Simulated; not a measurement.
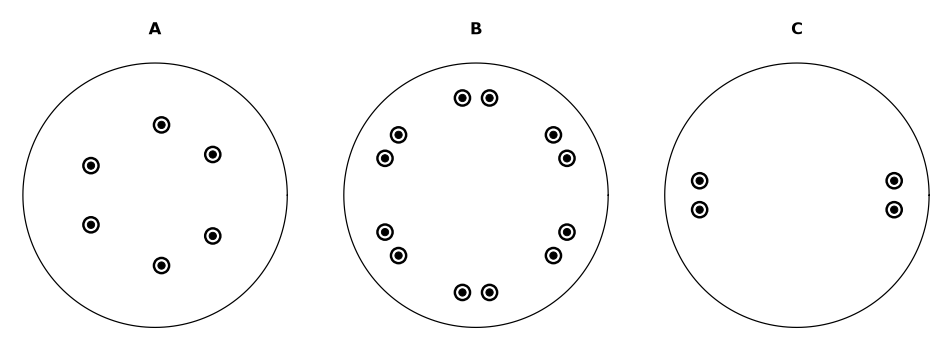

Stereographic projection: filled dots lie in the upper hemisphere, open rings in the lower. Each shows the poles of one general form. The c axis points at the viewer. Computed from the symmetry of the structures below (computed or model cells, partly hypothetical).

### Match each stereogram to its crystal.
1. YbO, No. 187, P-6m2
2. Zr, P6_3/mmc (No. 194)
3. I, No. 64, Cmce

A is 1 (point group -6m2); B is 2 (point group 6/mmm); C is 3 (point group mmm).

Cost: 3 timed runs behind this (inputs of 2 to 4 atoms) took 9.4 to 19 s of wall time each, on 4 threads (processor not recorded). The program was a development build.
